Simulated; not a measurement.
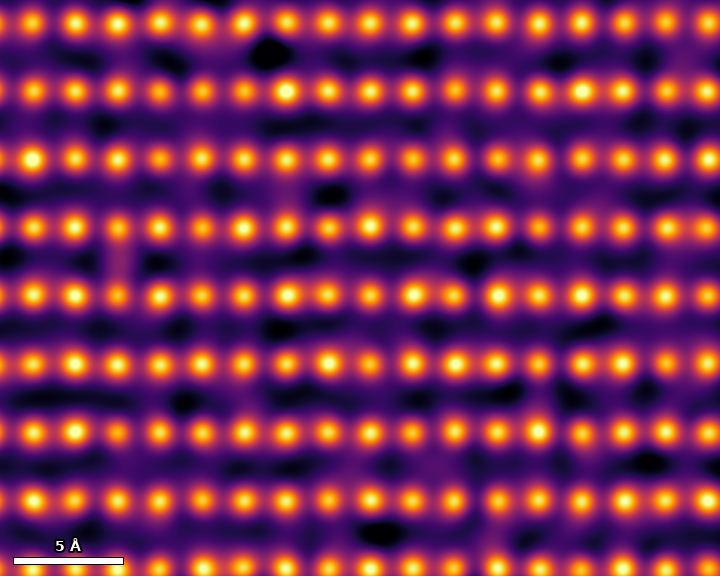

Integrated-DPC-like image of Eu (P6_3/mmc, No. 194) along [210]. Simulated as the projected potential of neutral atoms (B = 0.5 Å²) blurred by a 0.98 Å probe, the thin-sample limit of integrated differential phase contrast. The speckle of an amorphous layer was added. Model: the geometry relaxed at fixed volume with DFT PBE, spin-orbit coupling, plane waves, PAW; the starting structure was generated, so it need not be a known form of this composition.

Describe what the image shows.

Answer. The columns repeat on a rectangular net of 1.94 × 3.15 Å (plane group p2mm). All columns are alike (Eu). The shortest distance between visible columns is 1.94 Å in projection. Along the beam the structure repeats every 6.73 Å (by the cell; the image doesn't show it).

Timing: the PBE fixed-volume relaxation with spin-orbit coupling behind this (2 atoms in its input) took 4.8 min of wall time on 4 threads (processor not recorded). The program was a development build.
